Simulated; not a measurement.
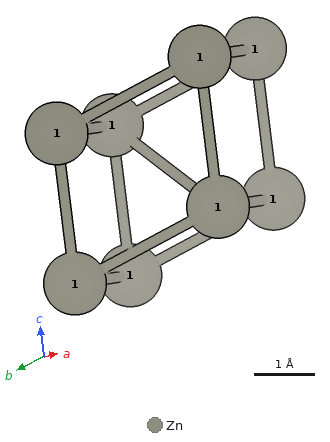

**Figure 1.** The structure (ball-and-stick view of the cell of the calculation, seen at an oblique angle; atoms are numbered from 1 in the order of the input). Near neighbours in the crystal (not all of them lie inside the picture): Zn has 8 Zn at 2.71 Å.

Band-structure calculation of Zn

The run: band-structure calculation of Zn (Im-3m, 1 atom in the cell). Method and program: DFT, PBE, PAW with the program's default frozen-core files, scalar-relativistic, no spin polarisation.

It belongs to a series of runs on one base structure; here: volume scaled by 1, PAW files. Figures and captions count atoms from 1; the log counts them from 0 in places.

Input file:
```yaml
crystal:
  lattice:
    - [-1.5674237287, 1.5674237287, 1.5674237287]
    - [1.5674237287, -1.5674237287, 1.5674237287]
    - [1.5674237287, 1.5674237287, -1.5674237287]
  atoms:
    - { symbol: Zn, position: [0.0, 0.0, 0.0] }
kpoints:
  mp_grid: { grid: [19, 19, 19] }
  band_path:
    path:
      - [0.0, 0.0, 0.0]
      - [0.5, -0.5, 0.5]
      - [0.0, 0.0, 0.5]
      - [0.0, 0.0, 0.0]
      - [0.25, 0.25, 0.25]
      - [0.5, -0.5, 0.5]
      - [0.25, 0.25, 0.25]
      - [0.0, 0.0, 0.5]
    npoints: 8
scf:
  occupations: { method: fermi_dirac, width: 0.1 }
hamiltonian:
  xc: pbe
  pseudopotentials: { kind: paw }
output:
  forces: true
  stress: true
  eigenvalues: true
  populations: true
  dos: { projected: true, de: 0.2, e_range: [-14, 8] }
  write_density: true
  write_potential: true
  elf: true
  volumetric_format: npy
```

Machine: 1 thread of AMD EPYC (Zen 5), 176 GiB of memory available, shared host.

Command:
```bash
dft run input.yaml --threads 1 --pin off --max-ram 2048MiB --backend cpu --events-out ev --progress --plain --runs-dir out
```

Output:
```
Engine: dft, x86_64-unknown-linux-gnu
Pseudopotentials: kind: paw
Pseudopotential: Zn, paw, valence charge 12, recommended cutoff 420 eV (normal), Zn.paw
Functional definition: PBE
  parameter kappa = 0.804
  parameter beta = 0.06672455060314922
  exchange = pbe_x(kappa = kappa, mu = beta*pi^2/3)
  correlation = pbe_c(beta = beta)
Crystal: 1 atoms, lattice volume = 15.403 Å³
Basis set: ecut = 420 eV, 321 PW (Γ), exchange–correlation on 40×40×40 points (8 copies of the dense FFT grid, shifted against one another)
Bands: 10, of which v1, the nominal top of the filled ones, is band 6 counted from 1 (5 counted from 0)
Symmetry: 48 space group operations
Space group: Im-3m (ITA 229), of the structure as read, at distance tolerance 2.5e-5 Å
k-points: 220 of 6859
Non-local potential: Zn, projectors of the file, l = 0: 2, l = 1: 2, l = 2: 3, l = 3: 1
PAW form: soft (Blöchl's): semilocal exchange-correlation on the pseudo side does not see the compensation charge
PAW one-centre angular grid: Zn, 590 points (default); XC on 64 Gauss nodes
Initial density: superposition of atomic densities (neutral atoms: chi_scale 0, normalization atom), corrected by the library's trained network
Initial wavefunctions: pseudopotential atomic-orbital guess
Functional: x = pbe(κ = 0.804, μ = 0.2195149727645171), c = pbe(β = 0.06672455060314922)
SCF iter   1: F=—  HF=-3318.951481 eV  |F-HF|=—  |Δ(HF+E_count)|=         —  Δρ=3.42e-3  dr2=1.11e-3  ethr=1.77e-3  ⟨swp⟩=4.8  Hψ=14115  notcnv=0
preconditioner: auto → none  [metal: Δε(μ)=0.110 eV  Ē_g=17.172 eV  σ=0.100 eV  W_gap=0.27  n_scr=0 (ndim 8)  ℏωp=32.8 eV  f_vac=0.000  D(μ)=0.32/eV (n_scr^D=0)]
SCF iter   2: F=—  HF=-3318.951351 eV  |F-HF|=—  |Δ(HF+E_count)|=   1.31e-4  Δρ=2.72e-3  dr2=5.83e-4  ethr=9.29e-6  ⟨swp⟩=2.0  Hψ=5233  notcnv=0
SCF iter   3: F=—  HF=-3318.951026 eV  |F-HF|=—  |Δ(HF+E_count)|=   3.25e-4  Δρ=4.27e-4  dr2=8.29e-6  ethr=4.86e-6  ⟨swp⟩=2.0  Hψ=3314  notcnv=0
SCF iter   4: F=—  HF=-3318.951027 eV  |F-HF|=—  |Δ(HF+E_count)|=   7.40e-7  Δρ=1.72e-4  dr2=2.92e-6  ethr=6.91e-8  ⟨swp⟩=2.1  Hψ=3551  notcnv=0
SCF iter   5: F=—  HF=-3318.951027 eV  |F-HF|=—  |Δ(HF+E_count)|=   2.61e-7  Δρ=4.27e-5  dr2=1.26e-7  ethr=2.43e-8  ⟨swp⟩=2.0  Hψ=3444  notcnv=0
SCF iter   6: F=-3318.951027 eV  HF=-3318.951027 eV  |F-HF|=7.30e-8  |Δ(HF+E_count)|=   1.29e-8  Δρ=2.86e-5  dr2=6.66e-8  ethr=8.33e-10  ⟨swp⟩=6.7  Hψ=10704  notcnv=0
SCF 1 converged in 6 iterations: F = -3318.951027 eV  dr2 = 6.66e-8
  greatest PAW one-centre occupation: 0.983 electrons in one spin orbital (limit 2), on the Zn atom at site 0 (counted from 0), in its partial waves of l = 2
```

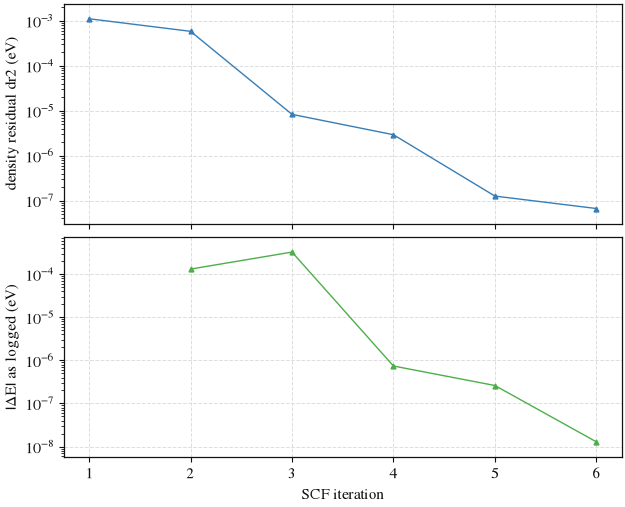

**Figure 2.** Convergence of the self-consistent field: density residual dr2 and size of the energy change against the SCF iteration. The residual falls at every step.

```
NSCF: frozen V_eff on 57 k-points
SCF converged after 6 iterations
Free energy (F): -3318.951027 eV
Harris-Foulkes:  -3318.951027 eV  (|F-HF|=7.30e-8)
Internal energy: -3318.940588 eV  (E = F + TS)
E sigma→0 (E₀):  -3318.945808 eV
Entropy (-TS):   -0.010439 eV (-10.439 meV/atom)
Fermi energy:    11.001523 eV
--- Per-component energies (eV) ---
  E_band       = 47.545375
  E_kinetic    = 130.837591
  E_local      = -1539.388844  (includes V_loc(G=0)·N_el)
  E_nonlocal   = 610.978508
  E_hartree    = 644.909328
  E_xc         = -137.543928
  E_vxc        = -52.375749  (∫ρ·V_xc dr)
  E_paw        = -1825.145071  (= ΣΔE_a)
  E_vpaw       = -392.337793  (= ΣTr[D̂ρ^β])
  E_aug_tail   = -0.000311  (compensation charges beyond the density's cutoff)
  E_ewald      = -1203.587861
  E_smearing   = -0.010439  (= −TS)
  E_closure    = 0.000000  (closes the sum)
  Σ components = -3318.951027   (vs F -3318.951027, Δ=0.00e0)
--- Forces (eV/Å), atoms counted from 1 ---
  atom   1  Zn     0.00000000    -0.00000000     0.00000000
  max |Σ_I F_I| component: 6.68e-32 eV/Å
--- Stress (GPa, compression-positive) ---
        0.005008       0.000000      -0.000000
        0.000000       0.005008      -0.000000
        0.000000      -0.000000       0.005008
  P = ⅓ Tr σ = 0.0050 GPa (0.050 kbar)
--- Band table (eV; the first three rows and the last of 220) ---
  k-point 0: bands = ["0.5824", "3.2074", "3.2074", "3.2074", "3.7084", "3.7084", "29.9380", "29.9380", "29.9380", "31.3236"]
  k-point 1: bands = ["0.6701", "3.1991", "3.2093", "3.2280", "3.7004", "3.7089", "28.5794", "29.2241", "29.5231", "30.5163"]
  k-point 2: bands = ["0.9298", "3.1752", "3.2158", "3.2883", "3.6800", "3.7104", "26.0013", "27.9542", "28.4944", "29.6507"]
  k-point 219: bands = ["2.6620", "2.6642", "3.9523", "3.9523", "3.9584", "14.5568", "15.1672", "15.1672", "18.6178", "19.4953"]
--- Löwdin populations: 1 site ---
  site symbol       q [e]
     0     Zn     11.4860
  spilling = 0.042837 (of n_electrons = 12.000000)
```

File dos.tsv:
```
# E-E_F[eV]	g_bin_mean(E)[states/eV]	N(E)
# format = dft-dos/2
# fermi_ev = 11.001523
# fermi_mp_grid = 19 19 19
# fermi_mp_shift = 0 0 0
# tetrahedron_fermi_ev = 11.020653
# g_bin_mean(E): the states in a bin one row spacing wide, centred on E, divided by that spacing. States that the method places at a single energy (under output.dos.method: tetrahedron, those of a tetrahedron whose four corners have one energy) are counted whole in the row whose bin holds that energy (on the edge of two bins, in the lower row). The sum of g_bin_mean over a run of rows, times the row spacing, is the number of states from half a spacing under the first of them to half a spacing over the last (a plain sum, not the trapezoid rule).
-14.000000	0.000000e0	0.000000e0
-13.800000	0.000000e0	0.000000e0
-13.600000	0.000000e0	0.000000e0
-13.400000	0.000000e0	0.000000e0
-13.200000	0.000000e0	0.000000e0
-13.000000	0.000000e0	0.000000e0
-12.800000	0.000000e0	0.000000e0
-12.600000	0.000000e0	0.000000e0
-12.400000	0.000000e0	0.000000e0
-12.200000	0.000000e0	0.000000e0
-12.000000	0.000000e0	0.000000e0
-11.800000	0.000000e0	0.000000e0
-11.600000	0.000000e0	0.000000e0
-11.400000	0.000000e0	0.000000e0
-11.200000	0.000000e0	0.000000e0
-11.000000	0.000000e0	0.000000e0
-10.800000	0.000000e0	0.000000e0
-10.600000	0.000000e0	0.000000e0
-10.400000	9.276729e-3	1.002054e-5
-10.200000	4.370969e-2	5.499121e-3
-10.000000	6.416452e-2	1.652950e-2
-9.800000	8.216300e-2	3.130304e-2
-9.600000	9.825995e-2	4.922593e-2
-9.400000	1.160168e-1	7.069397e-2
-9.200000	1.365860e-1	9.578064e-2
-9.000000	1.644461e-1	1.256382e-1
-8.800000	2.117015e-1	1.625226e-1
-8.600000	3.066556e-1	2.122431e-1
-8.400000	1.781945e0	3.355103e-1
-8.200000	5.466640e0	1.012300e0
-8.000000	8.632497e0	2.547270e0
-7.800000	5.313598e0	4.035481e0
-7.600000	5.725808e0	5.147454e0
-7.400000	1.072322e1	6.322642e0
-7.200000	9.385894e0	9.048683e0
-7.000000	3.053997e0	1.018662e1
-6.800000	2.559909e-1	1.028961e1
-6.600000	2.404450e-1	1.033892e1
-6.400000	2.221945e-1	1.038512e1
-6.200000	2.174003e-1	1.042880e1
-6.000000	2.170319e-1	1.047219e1
-5.800000	2.184349e-1	1.051581e1
-5.600000	2.175123e-1	1.055935e1
-5.400000	2.193646e-1	1.060299e1
-5.200000	2.225304e-1	1.064715e1
-5.000000	2.266723e-1	1.069205e1
-4.800000	2.299992e-1	1.073777e1
-4.600000	2.328290e-1	1.078403e1
-4.400000	2.364693e-1	1.083095e1
-4.200000	2.408423e-1	1.087866e1
-4.000000	2.458121e-1	1.092731e1
-3.800000	2.511362e-1	1.097702e1
-3.600000	2.557578e-1	1.102770e1
-3.400000	2.620860e-1	1.107942e1
-3.200000	2.705561e-1	1.113264e1
-3.000000	2.861158e-1	1.118788e1
-2.800000	3.075726e-1	1.124716e1
-2.600000	3.108539e-1	1.131059e1
-2.400000	2.896055e-1	1.137018e1
-2.200000	2.750534e-1	1.142662e1
-2.000000	2.779600e-1	1.148244e1
-1.800000	2.536920e-1	1.153507e1
-1.600000	2.369503e-1	1.158426e1
-1.400000	2.214961e-1	1.162992e1
-1.200000	2.097575e-1	1.167308e1
-1.000000	2.124886e-1	1.171564e1
-0.800000	2.295918e-1	1.175794e1
-0.600000	2.859073e-1	1.180967e1
-0.400000	2.924338e-1	1.186835e1
-0.200000	3.179657e-1	1.192840e1
0.000000	3.215924e-1	1.199388e1
0.200000	3.307611e-1	1.205742e1
0.400000	3.274557e-1	1.212522e1
0.600000	3.438885e-1	1.219068e1
0.800000	3.552569e-1	1.226143e1
1.000000	3.542417e-1	1.233293e1
1.200000	3.480503e-1	1.240285e1
1.400000	3.447820e-1	1.247216e1
1.600000	3.511514e-1	1.254173e1
1.800000	3.784775e-1	1.261192e1
2.000000	3.614330e-1	1.268824e1
2.200000	3.627264e-1	1.276138e1
2.400000	3.621711e-1	1.283348e1
2.600000	3.673217e-1	1.290654e1
2.800000	3.726587e-1	1.298045e1
3.000000	3.724210e-1	1.305518e1
3.200000	3.721136e-1	1.312942e1
3.400000	3.824596e-1	1.320437e1
3.600000	3.998824e-1	1.328363e1
3.800000	4.083531e-1	1.336355e1
4.000000	4.200217e-1	1.344676e1
4.200000	4.291994e-1	1.353189e1
4.400000	4.273551e-1	1.361760e1
4.600000	4.140155e-1	1.370164e1
4.800000	4.131761e-1	1.378445e1
5.000000	4.078564e-1	1.386638e1
5.200000	4.037156e-1	1.394770e1
5.400000	4.110585e-1	1.402867e1
5.600000	4.071424e-1	1.411082e1
5.800000	4.037906e-1	1.419230e1
6.000000	3.945041e-1	1.427195e1
6.200000	3.929276e-1	1.435038e1
6.400000	3.869438e-1	1.442875e1
6.600000	3.822227e-1	1.450557e1
6.800000	3.770694e-1	1.458155e1
7.000000	3.720632e-1	1.465622e1
7.200000	3.717688e-1	1.473063e1
7.400000	3.657561e-1	1.480456e1
7.600000	3.697770e-1	1.487778e1
7.800000	3.723098e-1	1.495212e1
8.000000	3.787695e-1	1.502683e1
```

File populations.tsv:
```
# site	symbol	l	j	q
# orbitals = lowdin
# n_electrons = 12.000000
# spilling = 0.042837
0	Zn	0_4S	-	1.509757
0	Zn	2_3D	-	9.976200
```

File rho_z.tsv:
```
# z_ang	rho[e/angstrom^3]
# format = dft-planar-average/11
# lattice	-1.567423729	1.567423729	1.567423729
# lattice	1.567423729	-1.567423729	1.567423729
# lattice	1.567423729	1.567423729	-1.567423729
# sites	1
# site	30	0.000000000	0.000000000	0.000000000
0.000000	2.312301e0
0.135743	2.074674e0
0.271486	1.528537e0
0.407229	9.850378e-1
0.542972	6.151264e-1
0.678714	4.104271e-1
0.814457	3.021828e-1
0.950200	2.403278e-1
1.085943	2.037243e-1
1.221686	1.847531e-1
1.357429	1.789991e-1
1.493172	1.847531e-1
1.628915	2.037243e-1
1.764657	2.403278e-1
1.900400	3.021828e-1
2.036143	4.104271e-1
2.171886	6.151264e-1
2.307629	9.850378e-1
2.443372	1.528537e0
2.579115	2.074674e0
```

File v_z.tsv:
```
# z_ang	v_es[eV]	v_tot[eV]
# format = dft-planar-average/11
# xc	pbe
# density_cutoff_ev	1680
# datasets	Zn=:simpson_from_first_knot:soft
# lattice	-1.567423729	1.567423729	1.567423729
# lattice	1.567423729	-1.567423729	1.567423729
# lattice	1.567423729	1.567423729	-1.567423729
# sites	1
# site	30	0.000000000	0.000000000	0.000000000
0.000000	-1.873597e0	-1.558084e1
0.135743	-1.579159e0	-1.515986e1
0.271486	-7.165566e-1	-1.392413e1
0.407229	6.376134e-1	-1.197130e1
0.542972	2.353766e0	-9.480983e0
0.678714	4.286376e0	-6.699709e0
0.814457	6.307105e0	-3.912145e0
0.950200	8.232362e0	-1.443646e0
1.085943	9.757538e0	3.964638e-1
1.221686	1.058780e1	1.406747e0
1.357429	1.079321e1	1.680238e0
1.493172	1.058780e1	1.406747e0
1.628915	9.757538e0	3.964638e-1
1.764657	8.232362e0	-1.443646e0
1.900400	6.307105e0	-3.912145e0
2.036143	4.286376e0	-6.699709e0
2.171886	2.353766e0	-9.480983e0
2.307629	6.376134e-1	-1.197130e1
2.443372	-7.165566e-1	-1.392413e1
2.579115	-1.579159e0	-1.515986e1
```

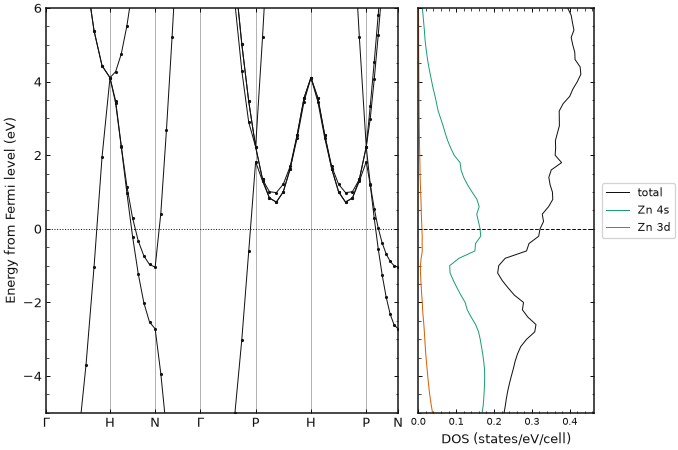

**Figure 3.** Band structure along Γ–H–N–Γ–P–H–P–N and density of states (projected on Löwdin-orthogonalised atomic shells), with energies from the Fermi level. Bands cross the Fermi level: a metal at this level of theory.

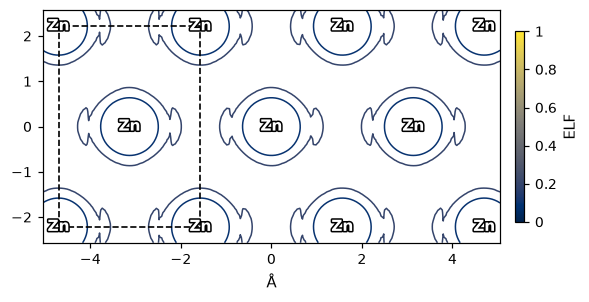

**Figure 4.** Electron localisation function on the (11̄0) plane of the conventional cell. Zn–Zn (2.71 Å): the ELF is about 0.30 at the midpoint; no localised pair between them. The plotted fields are those of the smooth pseudo-waves, so they aren't physical inside the PAW spheres.

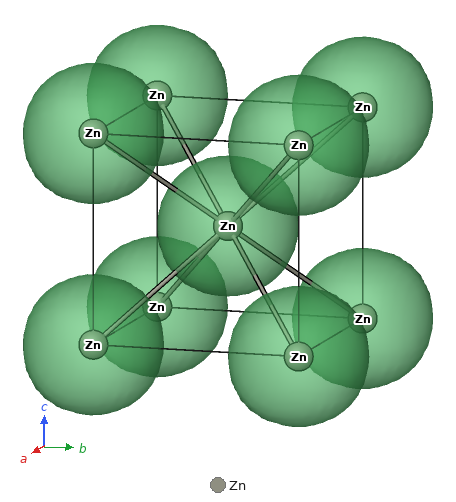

**Figure 5.** Isosurface of the valence electron density at 0.3 e/Å³ (green), seen slightly off an axis. Sticks mark near contacts. The outline is the cell set on symmetry axes. At this value the density breaks into separate islands; it holds about 85 % of the electrons treated as valence. It is pinched off along the Zn–Zn (2.71 Å) contacts. On the grid the lowest density along these lines, outside the cores, is 0.21 e/Å³ (Zn–Zn, 2.71 Å).

Key numbers:

| quantity | value |
| --- | --- |
| outcome | converged |
| space group (tolerance 0.01 Å) | Im-3m (229) |
| electrons treated | 12 |
| free energy | −3318.9510 eV |
| Fermi energy | 11.002 eV |
| pressure | 0.01 GPa |
| electronic character | metal |
| largest force (length of the vector) | under 0.001 eV/Å |
| wall time | 1.4 s |
| peak memory | 0.33 GiB |
